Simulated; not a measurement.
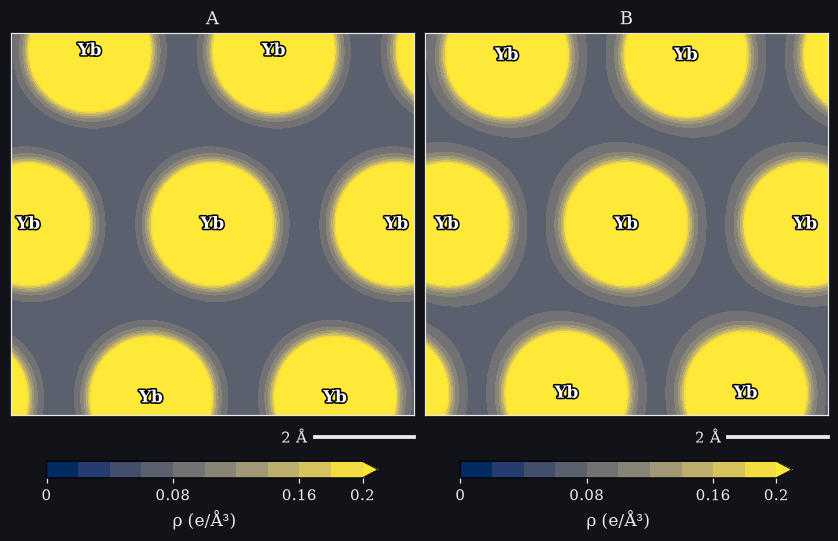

Yb. The valence pseudo-density of two cells that differ in size, on the (11̄0) plane of each (indices in the axes of the calculation cell), at one length scale and on one colour scale; one has 36.2 and the other 39.3 Å³ an atom.

Level of theory: DFT, RPBE, plane waves (420 eV) with PAW, scalar-relativistic.

In a PAW calculation such maps are meaningful between the atoms, not at the nuclei.

The larger cell:

```yaml
crystal:
  lattice:
    - [-2.14089, 2.14089, 2.14089]
    - [2.14089, -2.14089, 2.14089]
    - [2.14089, 2.14089, -2.14089]
  atoms:
    - { symbol: Yb, position: [0.00000, 0.00000, 0.00000] }
```

The smaller cell: a = 3.610 Å, b = 3.610 Å, c = 3.610 Å, α = 109.47°, β = 109.47°, γ = 109.47°.

> Which panel shows the smaller cell, and what does the compression change?

Panel B is the smaller cell, by 8 % in volume. From the larger cell to the smaller, the shortest Yb–Yb contact goes from 3.71 to 3.61 Å, and the density at its midpoint from 0.07 to 0.07 e/Å³; the pressure goes from −0.6 to 0.7 GPa.

Of two timed runs behind this (RPBE equation of state), the shorter took 1.1 s of wall time and the longer 1.2 s, on 2 threads of Intel Xeon 6975P-C (Granite Rapids). The hosts were shared, and the program was a development build.
